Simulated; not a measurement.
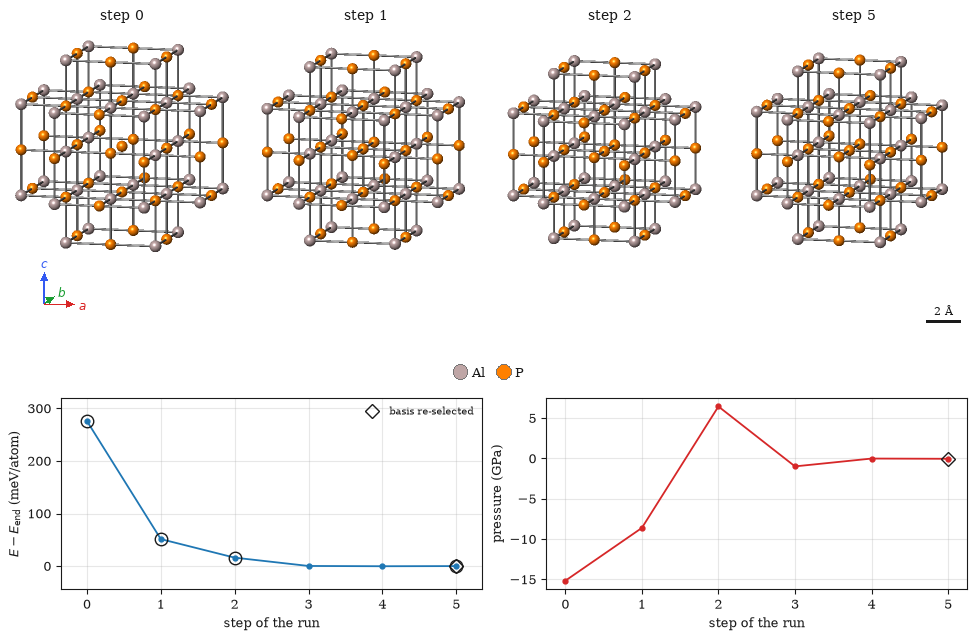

Frames of a relaxation of crystalline Al3P5 (a generated structure, set up in Pm-3m) (coarse preliminary run), marked on the history of the run. The picture is a ball-and-stick view of the cell of the calculation, seen slightly off an axis.

The calculation used an electronic-structure code, DFT PBE, scalar-relativistic, plane waves, PAW. (plane-wave cutoff 420 eV; k-point mesh 4 × 4 × 4; occupations gaussian; smearing width 0.1 eV; no spin polarisation; cell and atoms relaxed; force threshold 0.04 eV/Å; at most 70 steps)

### What happens along the run?

Over 4 accepted moves (5 points after the start) the energy falls by 276 meV per atom. All forces vanish by symmetry, so only the cell relaxes. Pressure: −15.16 GPa at the start and −0.04 GPa at the end. The SCF was repeated once at an unchanged geometry on a basis and grid sized afresh for the cell, which shifted the energy by 0.3 meV per atom at most. The atoms keep their places relative to the cell (all moves are under 0.005 Å). The drawn cell changes as follows: a = b = c 5.492 → 5.049 Å (−8.1 %); the volume changes by −22.3 %. Some distances before and after: P–P 2.746 → 2.524 Å, Al–P 2.746 → 2.524 Å. The space group stays Pm-3m (No. 221). Energy changes below include the shifts from bases selected anew. From step 0 to 1: volume −13.9 %, energy −225 meV per atom. From step 1 to 2: volume −14.6 %, energy −35.3 meV per atom. From step 2 to 5: volume +5.7 %, energy −16.1 meV per atom.

The PBE cell relaxation behind this (8 atoms in its input) took 20 s of wall time on one thread of Intel Xeon Platinum 8259CL (Skylake/Cascade Lake), with a peak memory of 0.44 GiB. Launch command: `dft run input.yaml --threads 1 --pin off --max-ram 2048MiB --backend cpu --events-out ev --progress --plain --runs-dir out`. The host was shared, so the time is rough. The program was a development build.
